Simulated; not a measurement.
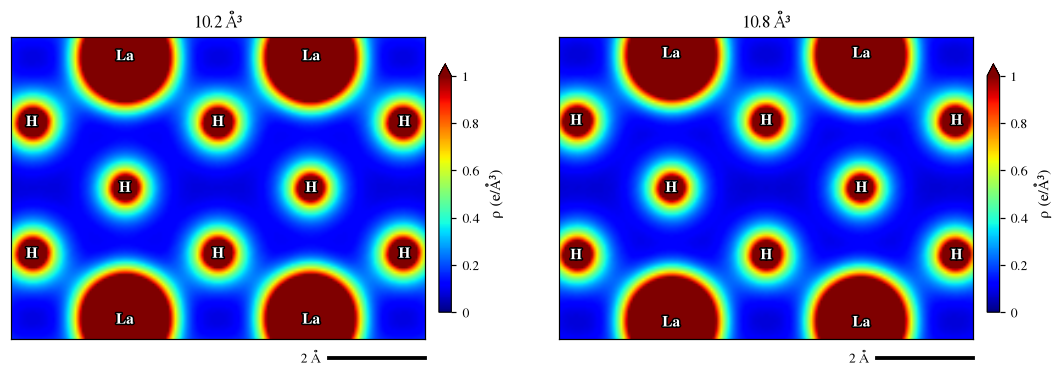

LaH₃. The valence pseudo-density of cells scaled evenly to different volumes (given per atom above each panel), on the (11̄0) plane of each (indices in the axes of the cell below), at one length scale and on one colour scale.

A generated structure, not necessarily the stable one.

Theory: DFT PBE, scalar-relativistic, plane waves, PAW.

The largest cell:

```
La H
1.0
     0.00000    2.78471    2.78471
     2.78471    0.00000    2.78471
     2.78471    2.78471    0.00000
La H
1 3
Direct
  0.00000 0.00000 0.00000
  0.25000 0.25000 0.25000
  0.50000 0.50000 0.50000
  0.75000 0.75000 0.75000
```

| volume (Å³/atom) | La–H contact in the plane (Å) | ρ at its midpoint (e/Å³) | pressure (GPa) | 
| --- | --- | --- | --- |
| 10.15 | 2.362 | 0.429 | 5.4 | 
| 10.47 | 2.387 | ? | ? | 
| 10.80 | 2.412 | 0.385 | 0.0 | 

### What values belong in the row with question marks?

Over the known rows ln ρ falls by 2.16 per Å of La–H distance (the line through the two), which gives 0.406 e/Å³ at 2.387 Å; the calculation gives 0.406 e/Å³. For the pressure, a straight line in volume between the neighbouring rows gives 2.7 GPa; the calculation gives 2.5.

Run times: 3 timed runs behind this (PBE single point; inputs of 4 atoms) took 1.5 to 17 s of wall time each, on one thread of Intel Xeon 6975P-C (Granite Rapids). Launch command: `dft run input.yaml --threads 1 --pin off --max-ram 2560MiB --backend cpu --events-out ev --progress --plain --runs-dir out`. The hosts were shared, and the program was a development build.
